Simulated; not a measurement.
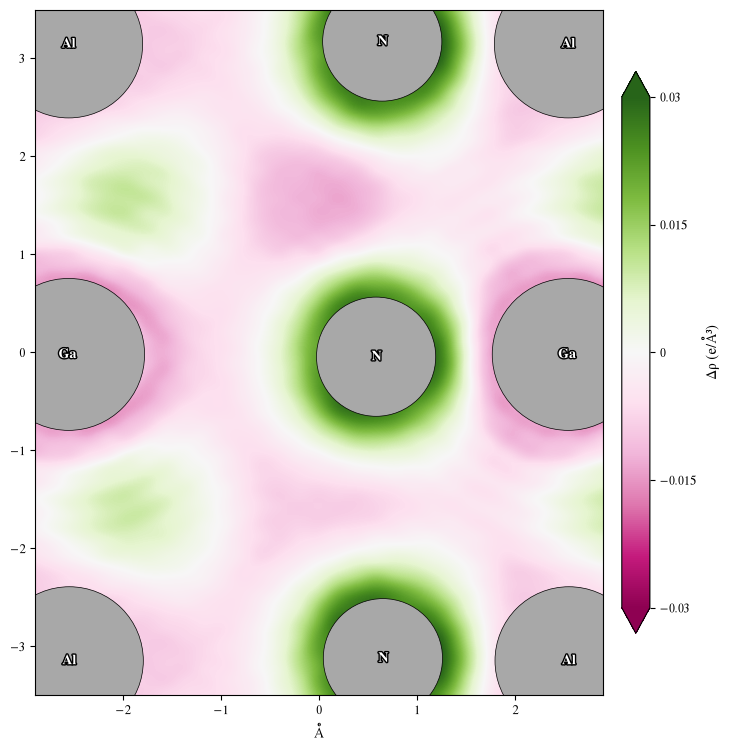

AlGaN2. Difference of the valence pseudo-densities of two functionals at the same geometry, on the (011̄) plane of the calculation cell: one of PBEsol and r2SCAN less the other.

Both computed with an electronic-structure code (plane waves, PAW), on the same k-point mesh. Grey discs cover the atomic cores.

```
CELL_PARAMETERS angstrom
-0.00272 0.00000 -5.09506
3.14474 5.45043 0.00168
3.14474 -5.45043 0.00168
ATOMIC_POSITIONS crystal
Al 0.00210 0.16814 0.33523
Al 0.00226 0.16648 0.83194
Ga 0.00134 0.66701 0.33469
Ga 0.00127 0.66531 0.83133
Al 0.50226 0.33194 0.66648
Ga 0.50127 0.33133 0.16531
Al 0.50210 0.83523 0.66814
Ga 0.50134 0.83469 0.16701
N 0.62970 0.17077 0.34058
N 0.62784 0.16356 0.82645
N 0.61878 0.66950 0.33981
N 0.61673 0.66290 0.82630
N 0.12784 0.32645 0.66356
N 0.11673 0.32630 0.16290
N 0.12970 0.84058 0.67077
N 0.11878 0.83981 0.16950
```

Question: Which was subtracted from which, and what does the map show?

Answer: It is r2SCAN less PBEsol. Against PBEsol, r2SCAN gives less density around Al (−0.004 e/Å³ on average at 1.0 Å from the nucleus), less density around Ga (−0.010 e/Å³ on average at 1.0 Å from the nucleus), more density around N (+0.019 e/Å³ on average at 0.8 Å from the nucleus) and a change of +0.008 e/Å³ at the midpoint of Al–N.

Cost: of two timed runs behind this (inputs of 16 atoms), the shorter needed 11 s of wall time and the longer 16 s, on 4 threads of Intel Xeon 6975P-C (Granite Rapids) or Intel Xeon at 2.7 GHz. Launch command: `dft run input.yaml --threads 4 --pin off --max-ram 10240MiB --backend cpu --events-out ev --progress --plain --runs-dir out`. The hosts were shared, and the program was a development build.
